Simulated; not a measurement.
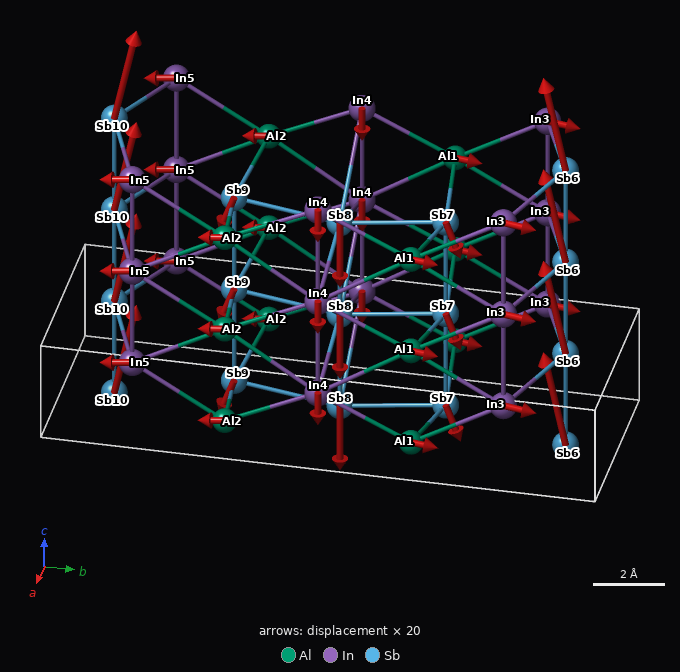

A relaxation of solid Al2In3Sb5 (a generated structure, set up in Pmm2). The starting structure is drawn; red arrows show the displacements (the part carried along by the change of the cell is left out), 20 times their true length.

Style: ball-and-stick. Shown: the cell of the calculation, repeated 1 × 1 × 3 with one cell outlined, from a free direction.

The calculation used DFT PBE, scalar-relativistic, plane waves, PAW. Set-up: plane-wave cutoff 420 eV; k-point mesh 8 × 4 × 12; occupations gaussian; smearing width 0.1 eV; no spin polarisation; cell and atoms relaxed; force threshold 0.01 eV/Å; at most 80 steps.

Q: Atoms of which element are displaced furthest, and by how much?

A: Antimony: up to 0.15 Å, against 0.05 Å for indium.

Q: What happened in the run?

A: The largest moves relative to the cell, 0.15 Å, are those of Sb6 and Sb10. Sb10 goes roughly along +c. Largest moves by element: Sb 0.15 Å, In 0.05 Å, Al 0.04 Å. The drawn cell changes as follows: a 5.723 → 5.780 Å (+1.0 %), b 16.133 → 15.542 Å (−3.7 %), c 3.033 → 3.098 Å (+2.2 %); the volume changes by −0.6 %. Some distances before and after: In4–Sb8 3.558 → 3.641 Å, Sb7–Sb8 3.108 → 3.027 Å, Sb10–Sb10 3.033 → 3.098 Å, In3–In3 3.033 → 3.098 Å. Among the angles between lasting bonds that change: Al2–In5–Sb10 107.4° → 103.5°, In3–Al1–In4 118.7° → 115.4°, Sb10–In5–Sb10 135.1° → 138.2°. The space group stays Pmm2 (No. 25). After 6 accepted moves (7 points after the start) the energy has fallen by 11.4 meV per atom. The largest force component goes from 0.16 to 0.0046 eV/Å. Pressure: 0.12 GPa at the start and −0.01 GPa at the end. At 1 point the geometry stayed and the basis and grid were re-selected for the new cell (energy shift of less than 0.05 meV per atom at most each time).

The PBE cell relaxation behind this (10 atoms in its input) took 55 min (wall time) on one thread of Intel Xeon at 2.5 GHz (Skylake/Cascade Lake), with a peak memory of 1.7 GiB. Launch command: `dft run input.yaml --threads 1 --pin off --max-ram 2560MiB --backend cpu --events-out ev --progress --plain --runs-dir out`. The host was shared, and the program was a development build.
